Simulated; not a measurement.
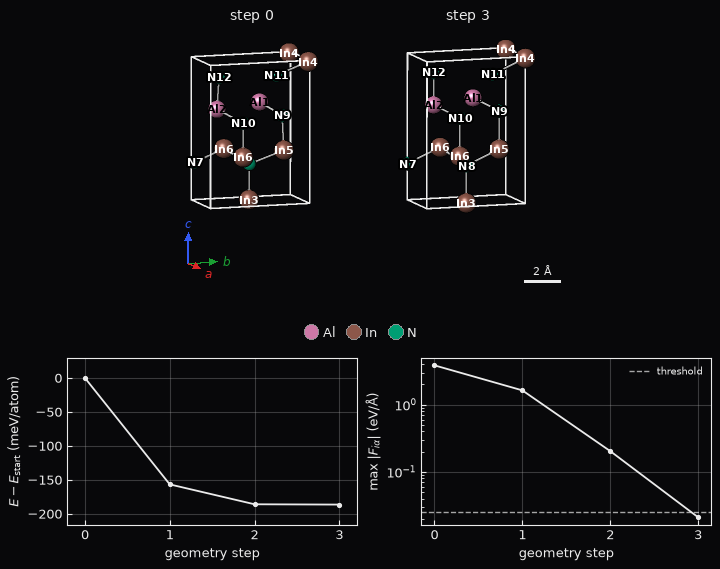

First and last geometry of a relaxation of crystalline AlIn2N3 (a generated structure, set up in P1) (coarse preliminary run), with the history of the run. A ball-and-stick model of the cell of the calculation, seen slightly off an axis.

Theory: DFT PBE, scalar-relativistic, plane waves, PAW.

The input:
```yaml
crystal:
  lattice:
    - [1.6802293704, -2.9059428055, -0.0035076175]
    - [-5.1570298291, -2.9731127275, 0.0053591933]
    - [0.0109829682, -0.0036927443, -8.2249038959]
  atoms:
    - { symbol: Al, position: [1.0339676175, 0.6800189848, 0.6610203436] }
    - { symbol: Al, position: [0.4585076919, 0.1691378575, 0.6543339927] }
    - { symbol: In, position: [0.4778577252, 0.4890187024, 1.0124806885] }
    - { symbol: In, position: [0.0065614259, -0.0159293666, 0.9925588211] }
    - { symbol: In, position: [0.5165731254, 0.8338523824, 0.3477157523] }
    - { symbol: In, position: [-0.0006674041, 0.3290875308, 0.3458347299] }
    - { symbol: "N", position: [1.0528991288, 1.0253088867, 0.2641538877] }
    - { symbol: "N", position: [0.4958328774, 0.489035113, 0.2619857352] }
    - { symbol: "N", position: [0.473670009, 0.8235231688, 0.5896776819] }
    - { symbol: "N", position: [-0.0195609325, 0.3313082492, 0.584214674] }
    - { symbol: "N", position: [0.9827309987, 0.6671828279, 0.9056085523] }
    - { symbol: "N", position: [0.5216277368, 0.1784556633, 0.8804151407] }
basis:
  ecutwfc: 420
kpoints:
  mp_grid: { grid: [6, 4, 4] }
hamiltonian:
  xc: pbe
scf:
  occupations: { method: gaussian, width: 0.2 }
  lower_state_search: "off"
output:
  forces: true
  stress: true
  eigenvalues: true
relax:
  adjacent_minimum: "off"
  f_tol: 0.025
  max_steps: 60
  cell: { stress_tol: 0.25 }
```

Command:
```bash
dft run input.yaml --threads 1 --pin off --max-ram 2560MiB --backend cpu --events-out ev --progress --plain --runs-dir out
```

Q: Did the run converge, and what did it change?

A: The run was cut off at its time limit before it had confirmed the relaxation, so the last structure need not be the relaxed one. After 3 geometry steps the energy has fallen by 186 meV per atom. Largest force component: 3.8 eV/Å at the start, 0.021 eV/Å at the end. The pressure goes from 9.86 to 0.07 GPa. The atom that moves furthest relative to the cell is N7 (0.28 Å roughly along [−3 −1 −1]). Largest moves by element: N 0.28 Å, In 0.21 Å, Al 0.19 Å. The drawn cell changes as follows: a 3.357 → 3.409 Å (+1.6 %), b 5.953 → 5.908 Å (−0.8 %), c 8.225 → 8.442 Å (+2.6 %), β 89.9° → 90.0°; the volume changes by +3.5 %. Among the contacts that change: In6–N10 1.962 → 2.206 Å, Al1–N9 1.802 → 2.040 Å, In5–N9 1.996 → 2.206 Å, In6–N7 1.936 → 2.140 Å. Bond angles that change, for instance: In5–N7–In6 118.3° → 105.7°, In4–N7–In5 101.1° → 113.1°, N9–Al1–N10 103.2° → 113.4°. The space group (tolerance 0.01 Å) goes from P1 (No. 1) to P3m1 (No. 156). Cost: 9.2 min on 1 thread of AMD EPYC (Zen 3), on a shared host, peak memory 0.63 GiB.
